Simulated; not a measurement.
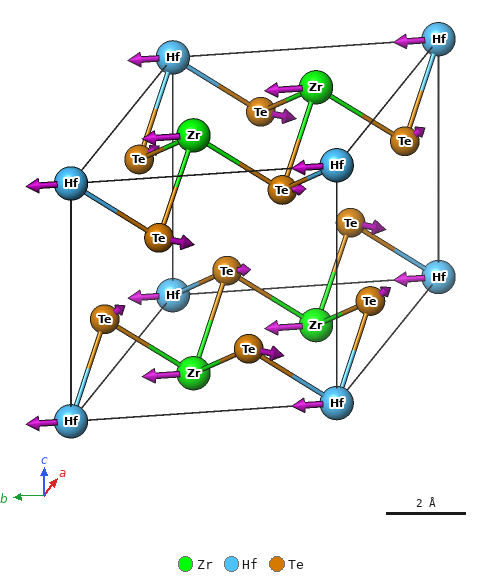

One vibrational mode of solid HfZr2Te6 (a generated structure) at the zone centre. The purple arrows give the relative displacements of the atoms. A ball-and-stick model of the cell of the calculation, seen from a free direction.

Method: DFT PBE, scalar-relativistic, plane waves, PAW.

Input file:
```yaml
crystal:
  lattice:
    - [6.8713202777, 0.0, 0.0]
    - [-3.4356601388, 5.950737918, 0.0]
    - [0.0, 0.0, 7.0786423813]
  atoms:
    - { symbol: Zr, position: [0.3333333333, 0.6666666667, 0.0] }
    - { symbol: Zr, position: [0.6666666667, 0.3333333333, 0.0] }
    - { symbol: Hf, position: [0.0, 0.0, 0.0] }
    - { symbol: Te, position: [0.6688416348, 0.0, 0.7462590289] }
    - { symbol: Te, position: [0.3311583652, 0.3311583652, 0.7462590289] }
    - { symbol: Te, position: [0.0, 0.6688416348, 0.7462590289] }
    - { symbol: Te, position: [0.3311583652, 0.0, 0.2537409711] }
    - { symbol: Te, position: [0.0, 0.3311583652, 0.2537409711] }
    - { symbol: Te, position: [0.6688416348, 0.6688416348, 0.2537409711] }
basis:
  ecutwfc: 420
kpoints:
  mp_grid: { grid: [6, 6, 6] }
hamiltonian:
  xc: pbe
scf:
  occupations: { method: fermi_dirac, width: 0.15 }
output:
  eigenvalues: true
phonons:
  method: dfpt
  eigenvectors: true
```

Command:
```bash
dft run input.yaml --threads 4 --pin off --max-ram 8192MiB --backend cpu --events-out ev --progress --plain --runs-dir out
```

The frequencies depend somewhat on the k-mesh and the smearing.

Give the symmetry, activity and frequency of this mode.

Answer. This is the E_u mode (doubly degenerate; one member of the set is drawn) at 105 cm⁻¹, optical level 6 of 16, counted from below, infrared-active by symmetry. It stretches the shortest Hf–Te bonds (2.90 Å); the kinetic energy is shared as Te 39 %, Zr 36 %, Hf 25 %. In this calculation the crystal has no gap, so free carriers would screen its infrared response.

Limits of the set-up: without a dispersion correction the spacing of layers or molecules that only dispersion holds together is unreliable.

The PBE phonon run behind this took 39 min of wall time on 4 threads of Arm Neoverse V1, with a peak memory of 6.6 GiB. The host was shared, so the time is rough. The program was a development build.
